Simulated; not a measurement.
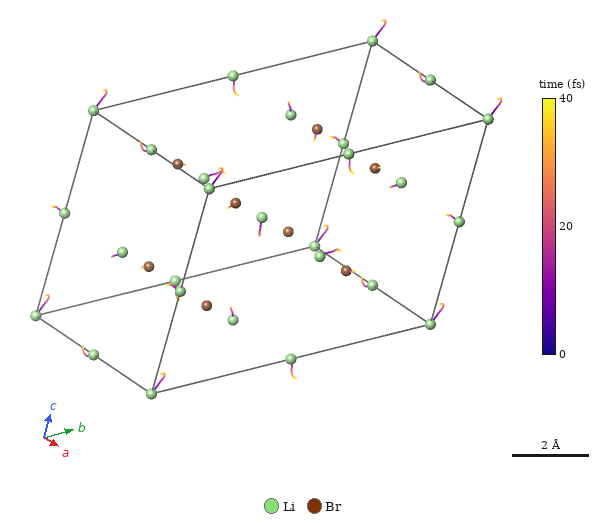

A Born-Oppenheimer molecular dynamics run of a 16-atom cell of LiBr (built on the rocksalt type), 40 fs long. Lines trace each atom's path, coloured by time; spheres stand at the starting positions. Seen slightly off an axis in the reduced simulation cell.

Computed with DFT, PBEsol, plane waves, PAW. Set-up: plane-wave cutoff 420 eV; k-point mesh 2 × 2 × 2; Fermi-Dirac smearing 0.112 eV; Langevin thermostat (NVT); set temperature 1300 K; time step 1 fs.

The input:
```yaml
crystal:
  lattice:
    - [0.0, 5.4791300935, 5.4791300935]
    - [5.4791300935, 0.0, 5.4791300935]
    - [5.4791300935, 5.4791300935, 0.0]
  atoms:
    - { symbol: Li, position: [0.0, 0.0, 0.0] }
    - { symbol: Br, position: [0.25, 0.25, 0.25] }
    - { symbol: Li, position: [0.0, 0.0, 0.5] }
    - { symbol: Br, position: [0.25, 0.25, 0.75] }
    - { symbol: Li, position: [0.0, 0.5, 0.0] }
    - { symbol: Br, position: [0.25, 0.75, 0.25] }
    - { symbol: Li, position: [0.0, 0.5, 0.5] }
    - { symbol: Br, position: [0.25, 0.75, 0.75] }
    - { symbol: Li, position: [0.5, 0.0, 0.0] }
    - { symbol: Br, position: [0.75, 0.25, 0.25] }
    - { symbol: Li, position: [0.5, 0.0, 0.5] }
    - { symbol: Br, position: [0.75, 0.25, 0.75] }
    - { symbol: Li, position: [0.5, 0.5, 0.0] }
    - { symbol: Br, position: [0.75, 0.75, 0.25] }
    - { symbol: Li, position: [0.5, 0.5, 0.5] }
    - { symbol: Br, position: [0.75, 0.75, 0.75] }
kpoints:
  mp_grid: { grid: [2, 2, 2] }
hamiltonian:
  xc: pbesol
scf:
  occupations: { method: fermi_dirac, width: 0.112 }
md:
  ensemble: nvt_langevin
  temperature: 1300
  timestep: 1.0
  n_steps: 40
  initial_velocities: maxwell_boltzmann
  seed: 2234
```

Launched with:
```bash
dft run input.yaml --threads 4 --pin off --max-ram 3686MiB --backend cpu --events-out ev --progress --plain --runs-dir out
```

Describe the motion.

Root-mean-square distances from the starting positions over the second half, with the common drift of all atoms taken out: Li 0.51 Å, Br 0.22 Å. The run lasts only 40 fs, too short to tell vibration from diffusion. Over the second half the temperature averages 1062 K (spread ±73 K). The potential energy still changes at the end, so equilibrium isn't shown. The potential energy in the second half lies on average 85.5 meV per atom above the first frame.

Cost: the PBEsol dynamics run behind this (16 atoms in its input) took 59 s on 4 threads of Arm Neoverse V2, with a peak memory of 0.87 GiB. The host was shared, so the time is rough. The program was a development build.
